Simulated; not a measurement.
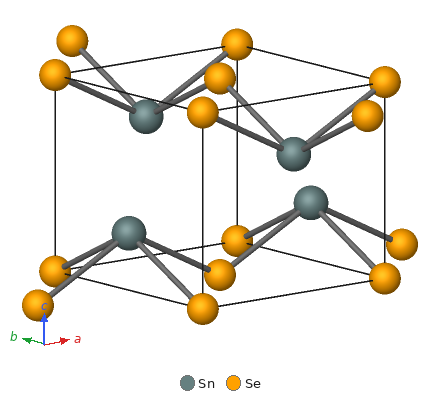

SnSe (P4/nmm, No. 129): the geometry relaxed with DFT PBE, scalar-relativistic, plane waves, PAW; the starting structure was generated, so it need not be a known form of this composition.

```
CELL_PARAMETERS angstrom
5.16923 0.00000 0.00000
0.00000 5.16923 0.00000
0.00000 0.00000 4.42724
ATOMIC_POSITIONS crystal
Sn 0.00000 0.50000 0.28965
Sn 0.50000 0.00000 0.71035
Se 0.00000 0.00000 0.00000
Se 0.50000 0.50000 0.00000
```

### What will an integrated-DPC-like image along [112] show? Simulated as the projected potential of neutral atoms (B = 0.3 Å²) blurred by a 0.50 Å probe, the thin-sample limit of integrated differential phase contrast. The display is stretched by a gamma of 0.65; percentages refer to the linear signal. Shot noise was added.

The columns repeat on a rectangular net of 2.82 × 3.66 Å (plane group p2mm). The brightest columns hold 2 Se per repeat; in falling brightness follow 1 Sn (about 75 %). Brightness is counted from the darkest point of the image. The shortest distance between visible columns is 1.19 Å in projection (between Sn columns). Along the beam the structure repeats every 11.48 Å (by the cell; the image doesn't show it).

```tsv
column	atoms along the beam per repeat	peak brightness
Se	2 Se	100 %
Sn	1 Sn	75 %
```

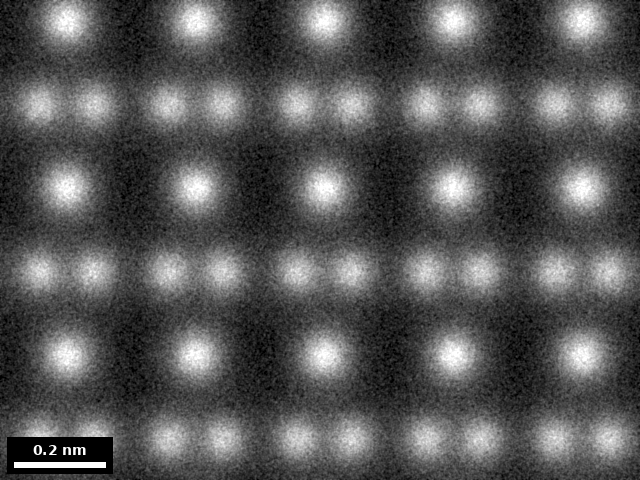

The simulated image.

Time and hardware: the PBE cell relaxation behind this (4 atoms in its input) took 59 s (wall time) on one thread (processor not recorded). The program was a development build.
